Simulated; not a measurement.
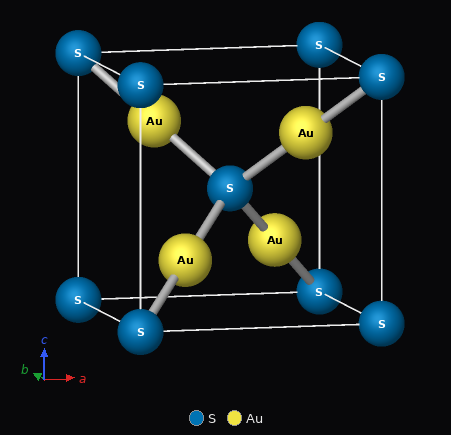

Shown here is a ball-and-stick view of the crystal, taken slightly off an axis. The edges of the conventional unit cell are marked.

Au2S, space group Pn-3m (No. 224), a = 5.33 Å, b = 5.33 Å, c = 5.33 Å, α = 90.00°, β = 90.00°, γ = 90.00°.

Results below were computed with DFT r2SCAN, scalar-relativistic, plane waves, PAW; the settings were 500 eV cutoff, a 6×6×6 mesh of k-points, Gaussian smearing of 0.02 eV, no spin polarisation.

What is the band gap, if any?

A semiconductor at this level, with a gap of 2.35 eV on the k-mesh (the true edges may lie between mesh points, so the gap can be somewhat smaller).

Provenance: a structure based on an entry of the Crystallography Open Database. Earlier steps of the study, as a rule a relaxation of our own, may have changed the cell and positions, so they can lie some per cent off the listed ones. It was the input of a calculation with the program.

The run behind this (6 atoms in its input, 3 SCF iterations) took 24 s of wall time on one thread of Intel Xeon at 2.7 GHz, with a peak memory of 0.67 GiB. The host was shared, so the time is rough. The program was a development build.
